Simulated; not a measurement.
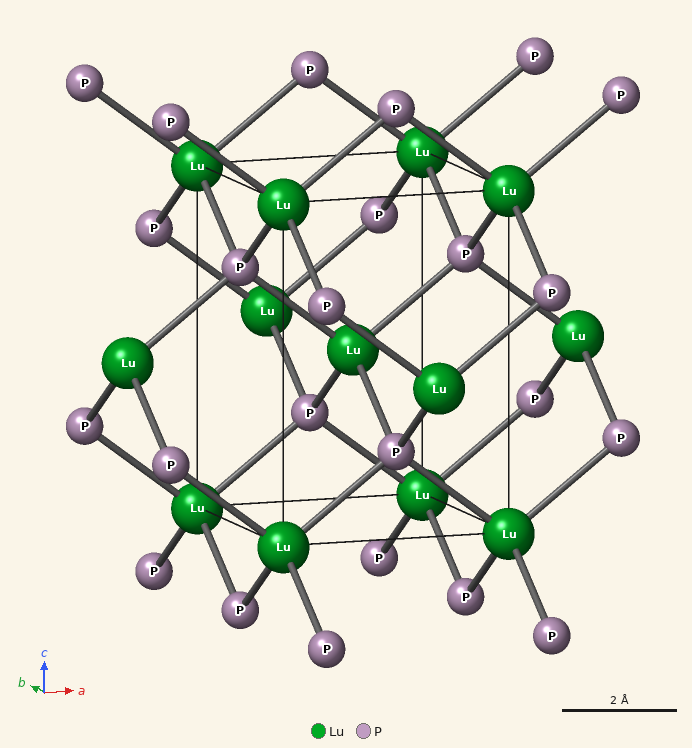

The figure gives a ball-and-stick picture of the atoms, viewed slightly off an axis. One conventional unit cell is framed, with atoms on its boundary repeated. Outside the box, the atoms bonded to those within are drawn.

LuP, space group Imm2 (No. 44), a = 4.232 Å, b = 4.447 Å, c = 6.137 Å, α = 90.00°, β = 90.00°, γ = 90.00°. The model was built from a structure type filled with these elements by a generator (whether the compound takes this form wasn't checked). The cell was then strained or its atoms displaced on purpose. A calculation with the program used it as input.

This one geometry was computed with an electronic-structure code (DFT, plane waves, PAW) at three levels of theory: PBE, r2SCAN and HSE06. It was relaxed with r2SCAN and then strained.

How does the band gap change with the level of theory?

PBE: a gap of 1.51 eV, direct; r2SCAN: a gap of 1.81 eV, direct; HSE06: a gap of 2.25 eV, direct.

Collect the results in a table.

| level | cutoff (eV) | k-mesh of the run's cell | gap (eV) | pressure (GPa) |
| --- | --- | --- | --- | --- |
| PBE | 420 | 8×8×8 | 1.51 | 0.6 |
| r2SCAN | 500 | 8×8×8 | 1.81 | -0.1 |
| HSE06 | 420 | 6×6×6 | 2.25 | 0.9 |

Gaps are taken on the k-mesh or band path of each run.

Wall-clock times with 2 atoms in the input: PBE single point, 4.1 s; r2SCAN single point, 9.7 s; HSE06 single point, 70 s. They ran on 4 threads (processor not recorded). The times give a sense of scale, and aren't a controlled comparison. The program was a development build.
